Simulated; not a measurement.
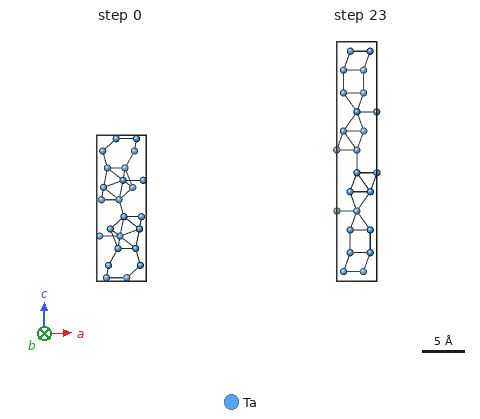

The structure of crystalline Ta (built on the alpha-boron_166 type) (coarse preliminary run) before (left) and after (right) a relaxation, at one scale.

A ball-and-stick model of the conventional cell (3 times the calculation's cell), seen along the b axis. Lengths and directions refer to the drawn axes.

Case: alpha-boron type (R-3m, No. 166).

The calculation used DFT PBEsol, scalar-relativistic, plane waves, PAW.

Input
```yaml
crystal:
  lattice:
    - [3.4191216666, 1.9740308146, 5.830977482]
    - [-3.4191216666, 1.9740308146, 5.830977482]
    - [0.0, -3.9480616291, 5.830977482]
  atoms:
    - { symbol: Ta, position: [0.01019, 0.65361, 0.01019] }
    - { symbol: Ta, position: [0.01019, 0.01019, 0.65361] }
    - { symbol: Ta, position: [0.65361, 0.01019, 0.01019] }
    - { symbol: Ta, position: [0.98981, 0.34639, 0.98981] }
    - { symbol: Ta, position: [0.34639, 0.98981, 0.98981] }
    - { symbol: Ta, position: [0.98981, 0.98981, 0.34639] }
    - { symbol: Ta, position: [0.22118, 0.6306, 0.22118] }
    - { symbol: Ta, position: [0.22118, 0.22118, 0.6306] }
    - { symbol: Ta, position: [0.6306, 0.22118, 0.22118] }
    - { symbol: Ta, position: [0.77882, 0.3694, 0.77882] }
    - { symbol: Ta, position: [0.3694, 0.77882, 0.77882] }
    - { symbol: Ta, position: [0.77882, 0.77882, 0.3694] }
basis:
  ecutwfc: 420
kpoints:
  mp_grid: { grid: [3, 3, 3] }
hamiltonian:
  xc: pbesol
scf:
  occupations: { method: gaussian, width: 0.1 }
  lower_state_search: "off"
output:
  forces: true
  stress: true
  eigenvalues: true
relax:
  adjacent_minimum: "off"
  f_tol: 0.04
  max_steps: 70
  cell: { stress_tol: 0.4 }
```

> Summarise the run.

The largest moves relative to the cell, 0.55 Å, are those of Ta1, Ta2, Ta3, Ta4, Ta5 and Ta6. Ta4 goes roughly along [−3 3 1]. Cell: a = b 6.838 → 5.553 Å (−18.8 %), c 17.493 → 28.694 Å (+64.0 %). Volume +8.2 %. Near-neighbour distances that change, for instance: Ta1–Ta7 2.503 → 4.578 Å, Ta1–Ta2 4.400 → 2.769 Å, Ta10–Ta11 4.039 → 2.818 Å, Ta1–Ta4 2.324 → 2.721 Å. New near contacts form: Ta10–Ta11 (4.04 → 2.82 Å), Ta10–Ta12 (4.04 → 2.82 Å), Ta11–Ta12 (4.04 → 2.82 Å), Ta1–Ta2 (4.40 → 2.77 Å). Near contacts open: Ta1–Ta7 (2.50 → 4.58 Å), Ta2–Ta8 (2.50 → 4.58 Å), Ta3–Ta9 (2.50 → 4.58 Å), Ta4–Ta10 (2.50 → 4.58 Å). Bond angles that change, for instance: Ta4–Ta8–Ta10 60.1° → 109.4°, Ta10–Ta8–Ta11 108.9° → 59.8°, Ta11–Ta1–Ta12 107.0° → 60.8°. The space group stays R-3m (No. 166). The energy falls by 1331 meV per atom in 19 accepted moves (23 points after the start). Largest force component: 4.6 eV/Å at the start, 0.034 eV/Å at the end. The pressure goes from 47.85 to −0.06 GPa. The line search rejected the trial steps at points 11, 21 of the run, counted from 0. The SCF was repeated twice at an unchanged geometry on a basis and grid sized afresh for the cell, which shifted the energy by 90.2 meV per atom at most. The run took of the order of 2.3 core-minutes on a shared host.
